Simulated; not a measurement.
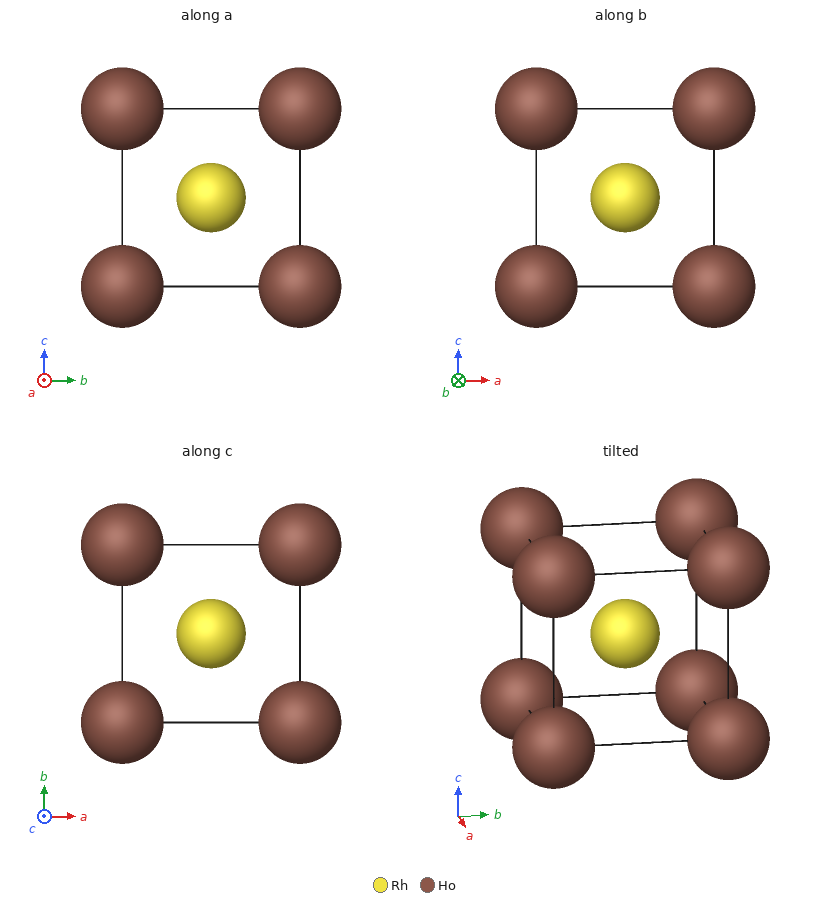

The image is a spheres-only drawing of a crystal, viewed along the a axis, along the b axis, along the c axis and slightly off an axis. Atoms at the boundary of the conventional unit cell (the box) are drawn once for each face, edge or corner they touch.

Lattice parameters: a = 3.3807 Å, b = 3.3807 Å, c = 3.3807 Å, α = 90.000°, β = 90.000°, γ = 90.000°.

Question: Reconstruct the structure as a CIF with its space group and independent sites.

Answer:
```cif
data_structure
_symmetry_space_group_name_H-M 'P m -3 m'
_symmetry_Int_Tables_number 221
_cell_length_a 3.3807
_cell_length_b 3.3807
_cell_length_c 3.3807
_cell_angle_alpha 90.000
_cell_angle_beta 90.000
_cell_angle_gamma 90.000
_cell_volume 38.64
loop_
_atom_site_label
_atom_site_type_symbol
_atom_site_symmetry_multiplicity
_atom_site_Wyckoff_symbol
_atom_site_fract_x
_atom_site_fract_y
_atom_site_fract_z
_atom_site_occupancy
Rh1 Rh 1 b 0.5000 0.5000 0.5000 1
Ho1 Ho 1 a 0.0000 0.0000 0.0000 1
```

Where the cell comes from: a generated cell, made by putting these elements into a known structure type (the compound may or may not exist in this form). No relaxation was applied. An electronic-structure calculation with the program was run on it.

The run behind this (2 atoms in its input) took 52 s of wall time on one thread (processor not recorded). The program was a development build.
